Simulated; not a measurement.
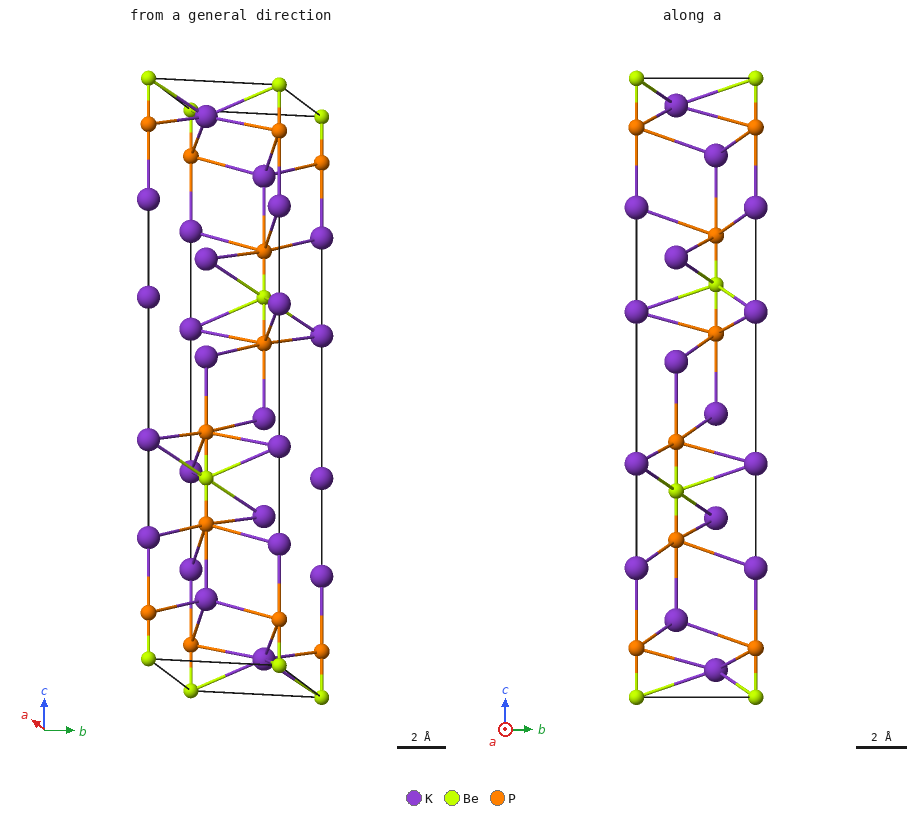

Ball-and-stick representation of a periodic structure, projected from a general direction and along the a axis. The conventional unit cell is outlined; an atom on or near a face, edge or corner is repeated at each equivalent position.

Bonding distances used: Be–K up to 3.79 Å, Be–P up to 2.51 Å, K–P up to 4.03 Å (cut-off distances).

### Read off the composition.

K4BeP2. The cell holds 12 K, 3 Be, 6 P, counting shared atoms by their share.

### What are the crystal system and the lattice centring?

Rhombohedral (trigonal R) lattice; the crystal system is trigonal.

### What kind of network do the bonds form?

With all bonds counted the structure is a three-dimensional framework. Leaving out the bonds to K, what remains is separate BeP2 groups.

The model was built from a structure as deposited in the Crystallography Open Database. Earlier steps of the study may have refined or changed the cell and positions. It was run through an electronic-structure code as a DFT input.

Cost: the run behind this (7 atoms in its input) took 7.9 min (wall time) on one thread (processor not recorded). Launch command: `dft run input.yaml --threads 1 --pin off --max-ram 3072MiB --backend cpu --events-out ev --progress --plain --runs-dir out`. The program was a development build.
